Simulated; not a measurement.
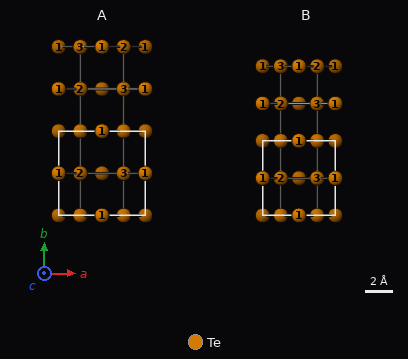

Two geometries of solid Te (a generated structure, set up in Fmmm) (coarse preliminary run), drawn at one scale. One is the start of a relaxation, the other its converged end. A ball-and-stick model of the conventional cell (4 times the calculation's cell), repeated 1 × 2 × 1 with one cell outlined, seen along the c axis. Lengths and directions refer to the drawn axes.

Method: DFT PBE, scalar-relativistic, plane waves, PAW. Set-up: plane-wave cutoff 420 eV; k-point mesh 6 × 6 × 6; occupations gaussian; smearing width 0.1 eV; no spin polarisation; cell and atoms relaxed; force threshold 0.04 eV/Å; at most 70 steps.

> Which of the two is the end point?

Structure A is the relaxed one. The atoms keep their places relative to the cell (all moves are under 0.005 Å). The drawn cell changes as follows: a 5.464 → 6.518 Å (+19.3 %), b 5.602 → 6.329 Å (+13.0 %), c 9.564 → 10.345 Å (+8.2 %); the volume changes by +45.8 %. Near-neighbour distances that change, for instance: Te2–Te3 2.732 → 3.259 Å, Te2–Te3 (another image) 2.801 → 3.164 Å, Te1–Te2 2.754 → 3.057 Å. Bond angles that change, for instance: Te2–Te1–Te3 120.5° → 115.6°, Te2–Te1–Te3 59.5° → 64.4°, Te1–Te2–Te3 60.3° → 57.8°. The space group stays Fmmm (No. 69). The energy falls by 960 meV per atom in 7 accepted moves (9 points after the start). All forces vanish by symmetry, so only the cell relaxes. The pressure goes from 38.80 to −0.02 GPa. The SCF was repeated twice at an unchanged geometry on a basis and grid sized afresh for the cell, which shifted the energy by 11.1 meV per atom at most.

Run time: the PBE cell relaxation behind this (3 atoms in its input) needed 17 s of wall time on one thread of AMD EPYC 9R45 (Zen 5), with a peak memory of 0.5 GiB. The command was `dft run input.yaml --threads 1 --pin off --max-ram 2560MiB --backend cpu --events-out ev --progress --plain --runs-dir out`. The host was shared, so the time is rough. The program was a development build.
